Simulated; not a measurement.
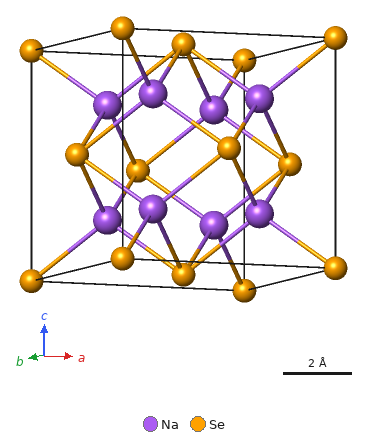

Phonons of crystalline Na2Se (a generated structure), at the zone centre. The picture is a ball-and-stick view of the conventional cell (4 times the calculation's cell), seen from a free direction. Lengths and directions refer to the drawn axes.

These are results of an electronic-structure code, DFT PBE, scalar-relativistic, plane waves, PAW, not measurements.

Input
```yaml
crystal:
  lattice:
    - [0.0, 3.4239718642, 3.4239718642]
    - [3.4239718642, 0.0, 3.4239718642]
    - [3.4239718642, 3.4239718642, 0.0]
  atoms:
    - { symbol: Na, position: [0.75, 0.75, 0.75] }
    - { symbol: Na, position: [0.25, 0.25, 0.25] }
    - { symbol: Se, position: [0.0, 0.0, 0.0] }
basis:
  ecutwfc: 420
kpoints:
  mp_grid: { grid: [8, 8, 8] }
hamiltonian:
  xc: pbe
scf:
  occupations: { method: fixed }
output:
  eigenvalues: true
phonons:
  method: dfpt
  dielectric: true
  rigid_motions: translations
  eigenvectors: true
  qmesh: [2, 2, 2]
  temperatures: { t_max: 1000, t_step: 100 }
  qpath:
    path:
      - [[0.0, 0.0, 0.0], [0.5, 0.0, 0.5], [0.625, 0.25, 0.625]]
      - [[0.375, 0.375, 0.75], [0.0, 0.0, 0.0], [0.5, 0.5, 0.5], [0.5, 0.25, 0.75], [0.5, 0.0, 0.5]]
    npoints: 8
```

Launched with:
```bash
dft run input.yaml --threads 1 --pin off --max-ram 2560MiB --backend cpu --events-out ev --progress --plain --runs-dir out
```

Frequencies are those without the non-analytic (LO–TO) term.

> Which optical modes does it have, at what frequencies, and is it stable there?

The calculation's cell holds 3 atoms, so there are 6 optical modes, in 2 levels. The optical modes span T₁u + T₂g. No level is unstable.

```json
{"level": "1", "symmetry": "T₁u", "frequency (cm⁻¹)": "151", "activity": "infrared-active"}
{"level": "2", "symmetry": "T₂g", "frequency (cm⁻¹)": "170", "activity": "Raman-active"}
```

The modes drawn as arrows (one member of each degenerate set):

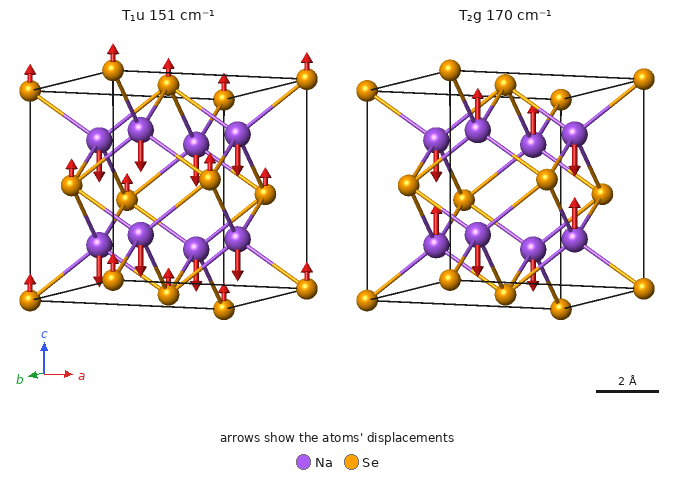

The PBE phonon run behind this took 3.6 min of wall time on one thread of Arm Neoverse V2, with a peak memory of 0.87 GiB. The host was shared with other jobs. The program was a development build.
